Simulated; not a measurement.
CoSi3 (Pm-3m, No. 221): the end point of a relaxation with the program, DFT PBE, scalar-relativistic, plane waves, PAW; the starting structure was generated, so it need not be a known form of this composition.

```
Co Si
1.0
     4.31310    0.00000    0.00000
     0.00000    4.31310    0.00000
     0.00000    0.00000    4.31310
Co Si
1 3
Direct
  0.00000 0.00000 0.00000
  0.50000 0.00000 0.00000
  0.00000 0.50000 0.00000
  0.00000 0.00000 0.50000
```

Q: What will a map of the projected electrostatic potential along [211] show? Computed as the sum of neutral-atom potentials (tabulated electron scattering factors, B = 0.8 Å²) projected along the beam and smoothed by 0.25 Å; brighter is more positive.

A: The columns repeat on a rectangular net of 2.49 × 3.05 Å (plane group p2mm). The brightest columns hold 2 Si per repeat; in falling brightness follow 1 Co (about 80 %), 1 Si (about 50 %). Brightness is counted from the darkest point of the image. The closest visible columns (Co and Si) are 1.25 Å apart in projection. Along the beam the structure repeats every 10.56 Å (by the cell; the image doesn't show it).

```tsv
column	atoms along the beam per repeat	peak brightness
Si	2 Si	100 %
Co	1 Co	80 %
Si	1 Si	50 %
```

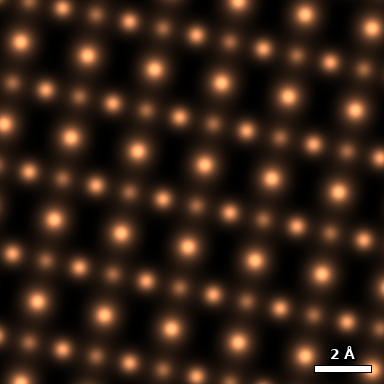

The simulated image.

Q: What mean inner potential do neutral atoms give for this crystal?

A: About 15 V (the sum of the forward scattering factors over the cell volume; bonding usually lowers the true value).

Cost: the PBE cell relaxation behind this (4 atoms in its input) took 81 s (wall time) on one thread of Intel Xeon at 2.5 GHz (Skylake/Cascade Lake), with a peak memory of 0.44 GiB. Launch command: `dft run input.yaml --threads 1 --pin off --max-ram 2560MiB --backend cpu --events-out ev --progress --plain --runs-dir out`. The host was shared, and the program was a development build.
